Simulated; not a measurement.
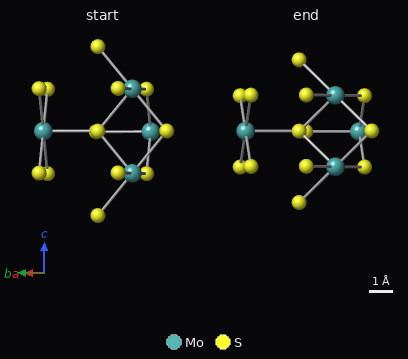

The structure of a crystal of MoS₂ (built on the MgF2-58 type type) before (left) and after (right) a relaxation, at one scale.

A ball-and-stick model of the atoms within 4.2 Å of the atom that moves most (axes of the cell of the calculation), seen from a free direction.

Method: DFT, PBEsol, plane waves, PAW.

Input
```yaml
crystal:
  lattice:
    - [5.51435212, 0.0, 0.0]
    - [0.0, 5.62238128, 0.0]
    - [0.0, 0.0, 3.6718967]
  atoms:
    - { symbol: Mo, position: [0.5, 0.5, 0.5] }
    - { symbol: Mo, position: [0.0, 0.0, 0.0] }
    - { symbol: S, position: [0.785832, 0.179816, 0.5] }
    - { symbol: S, position: [0.214168, 0.820184, 0.5] }
    - { symbol: S, position: [0.285832, 0.320184, 0.0] }
    - { symbol: S, position: [0.714168, 0.679816, 0.0] }
kpoints:
  mp_grid: { grid: [4, 4, 6] }
hamiltonian:
  xc: pbesol
scf:
  occupations: { method: fermi_dirac, width: 0.03 }
relax:
  f_tol: 0.01
  cell: {}
  max_steps: 120
output:
  write_density: true
  write_potential: true
  elf: true
  volumetric_format: npy
```

Command:
```bash
dft run input.yaml --threads 2 --pin off --max-ram 29491MiB --backend cpu --events-out ev --progress --plain --runs-dir out
```

### Summarise the run.

The largest moves relative to the cell, 0.58 Å, are those of S3, S4, S5 and S6. S6 goes along [2 −1 0]. Mo stays in place. The drawn cell changes as follows: a 5.514 → 5.166 Å (−6.3 %), b 5.622 → 5.948 Å (+5.8 %), c 3.672 → 3.101 Å (−15.5 %); the volume changes by −16.3 %. Some distances before and after: S3–S4 3.745 → 2.503 Å, Mo1–S3 2.393 → 2.365 Å, Mo1–S5 2.406 → 2.390 Å. Bond angles that change, for instance: Mo2–S3–Mo2 99.5° → 80.9°, S5–Mo1–S6 80.5° → 99.1°, S5–Mo1–S5 99.5° → 80.9°. The space group stays Pnnm (No. 58). The energy falls by 259 meV per atom in 10 accepted moves (13 points after the start). Largest force component: 0.37 eV/Å at the start, 0.0002 eV/Å at the end. Pressure: −4.43 GPa at the start and 0.00 GPa at the end. The line search rejected the trial step at point 6 of the run, counted from 0. At 2 points the geometry stayed and the basis and grid were re-selected for the new cell (energy shift of 0.2 meV per atom at most each time).

The PBEsol relaxation behind this (6 atoms in its input) took 47 s of wall time on 2 threads of AMD EPYC 7R13 (Zen 3), with a peak memory of 0.47 GiB. The host was shared with other jobs. The program was a development build.
